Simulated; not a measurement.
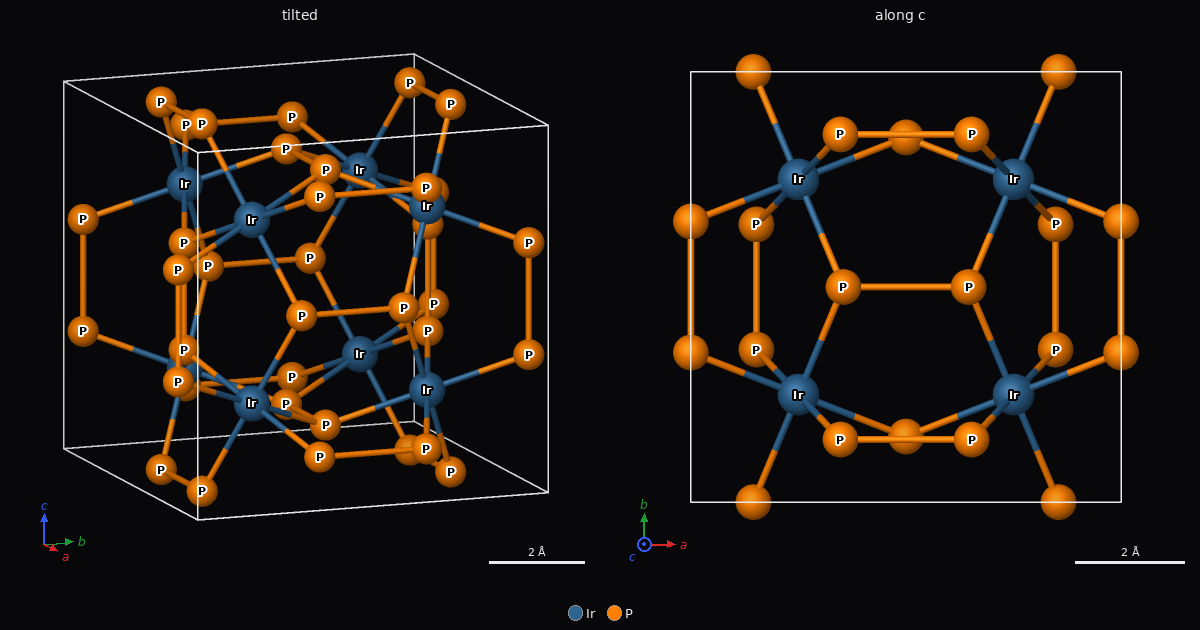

An orthographic ball-and-stick view of the structure, slightly off an axis and along the c axis. The conventional unit cell is outlined; an atom on or near a face, edge or corner is repeated at each equivalent position. Cell: a = 7.97 Å, b = 7.97 Å, c = 7.97 Å, α = 90.00°, β = 90.00°, γ = 90.00°.

About the cell: it is a generated cell, made by putting these elements into a known structure type (the compound may or may not exist in this form), and it is unrelaxed. It went into a calculation with the program.

Give a description of the structure.

Answer. The solid is P3Ir. The atoms follow space group Im-3 (No. 204); the Bravais lattice is body-centred cubic. The cell comprises 8 formula units: 24 P, 8 Ir. With all contacts inside bonding distance counted, the coordination numbers are P 4 and Ir 6.

Theory: DFT, PAW plane waves, r2SCAN. Numerical settings: plane waves up to 500 eV, k-points about 0.19 Å⁻¹ apart, cold smearing of 0.015 eV, no spin polarisation.

Metal or not?

Answer. A semiconductor at this level, with a gap of 0.80 eV on the k-mesh.

List the Bader charges.

Answer. P +0.05 e; Ir -0.15 e.

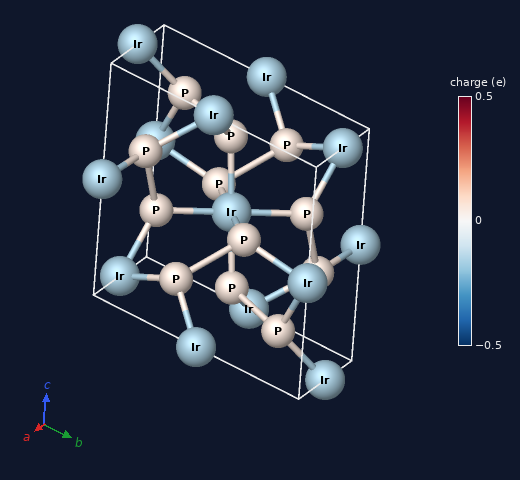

The atoms coloured by those charges. The run's cell of 16 atoms is drawn, so axes and origin can differ from the first picture.

Can this geometry be taken as optimised?

Answer. No. The largest force is 1.70 eV/Å, on P. The pressure is 7.7 GPa, so the cell would expand.

The run behind this (16 atoms in its input) took 2.6 min (wall time) on one thread of Intel Xeon 6975P-C (Granite Rapids), with a peak memory of 1.4 GiB. Command: `dft run input.yaml --threads 1 --pin off --max-ram 2560MiB --backend cpu --events-out ev --progress --plain --runs-dir out`. The host was shared, so the time is rough. The program was a development build.
